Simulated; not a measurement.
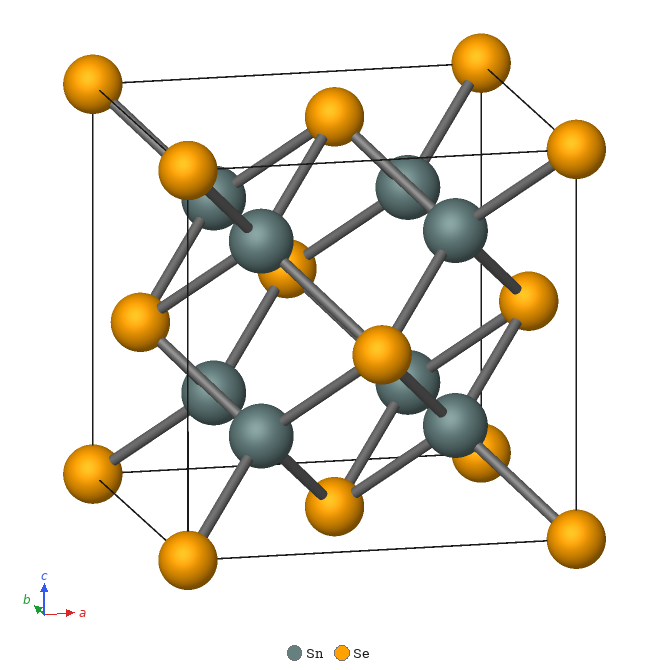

The structure above is drawn in ball-and-stick style and viewed slightly off an axis. The conventional unit cell is outlined; an atom on or near a face, edge or corner is repeated at each equivalent position. Cell: a = 7.17 Å, b = 7.17 Å, c = 7.17 Å, α = 90.00°, β = 90.00°, γ = 90.00°.

The starting point was a random cell made by a generator, so it need not be a real form of the compound. Earlier steps of the study may have refined or changed the cell and positions. A calculation with the program used it as input.

Question: Describe the crystal.

Answer: The stoichiometry is Sn2Se. It is face-centred cubic, space group Fm-3m (No. 225). This arrangement goes by the name antifluorite. Content of the cell: 8 Sn, 4 Se (Z = 4). The neighbours of Sn are four Se in a tetrahedral arrangement at about 3.1 Å. The coordination shell of Se holds eight Sn in a cubic arrangement at about 3.1 Å. The bonds build a three-dimensional framework.

Theory: DFT PBE, scalar-relativistic, plane waves, PAW. Numerical settings: plane-wave cutoff 420 eV, k-points about 0.13 Å⁻¹ apart, Gaussian smearing of 0.1 eV, no spin polarisation.

Question: What is the band gap, if any?

Answer: No gap: in this calculation bands cross the Fermi level.

Question: How charged are the atoms, by the Bader scheme?

Answer: Sn +0.38 e; Se -0.76 e.

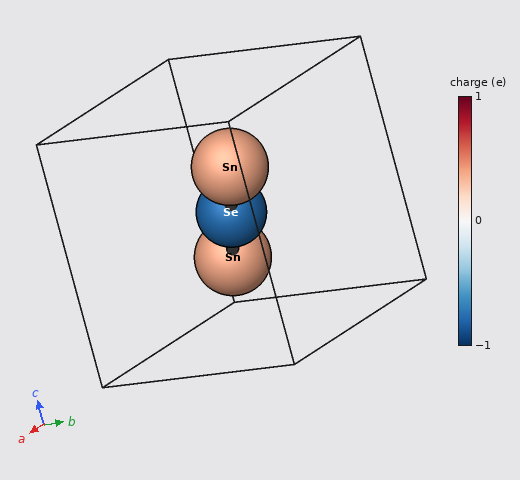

The atoms coloured by those charges. The run's cell of 3 atoms is drawn, so axes and origin can differ from the first picture.

Question: Has the structure come to rest?

Answer: Yes. All forces vanish to within 0.01 eV/Å. The pressure is 0.0 GPa, close to zero.

The PBE single point behind this (3 atoms in its input) took 21 s on one thread of Intel Xeon 6975P-C (Granite Rapids), with a peak memory of 0.52 GiB. Command: `dft run input.yaml --threads 1 --pin off --max-ram 2560MiB --backend cpu --events-out ev --progress --plain --runs-dir out`. The host was shared with other jobs. The program was a development build.
